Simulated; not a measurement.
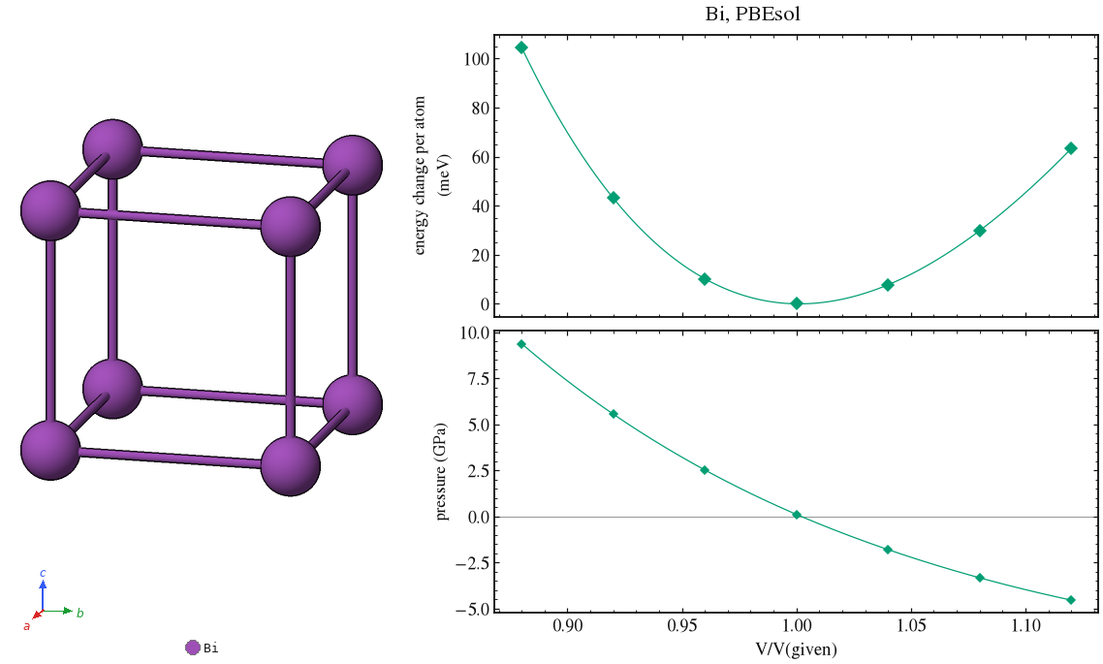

Figure. Energy change per atom and pressure against V/V(given) for Bi, space group Pm-3m (No. 221). The conventional cell is drawn beside the plot.

V(given) is 33.45 Å³/atom.

A third-order Birch–Murnaghan fit gives V0 = 33.50 Å³/atom, B0 = 53.3 GPa and B′ = 4.7. The energy change per atom is 105 meV at V/V(given) 0.88 and 63 meV at 1.12; the lowest computed point is at V/V(given) 1.00 (0 meV). The pressure falls from 9.38 GPa at V/V(given) 0.88 to −4.53 GPa at 1.12, and changes sign near 1.00.

Method: plane-wave DFT, scalar-relativistic PAW made under PBE with cores redone for the functional, no dispersion; the given relaxed cell is scaled uniformly, energy at zero smearing counts from the unscaled cell, pressure at the given Fermi-Dirac smearing is positive in compression. Level: PBEsol, no spin polarisation.

| setting | value |
| --- | --- |
| wave cutoff | 420 eV |
| smearing width | 0.1 eV |
| k mesh | 11×11×11 |

Cell as given: a = 3.222 Å, b = 3.222 Å, c = 3.222 Å, α = 90.00°, β = 90.00°, γ = 90.00°; 1 atom.

Cost: 7 timed runs behind this (PBEsol equation of state) needed 0.59 to 0.87 s of wall time each (median 0.64 s), on 2 threads of Arm Neoverse V2. The hosts were shared, and the program was a development build.
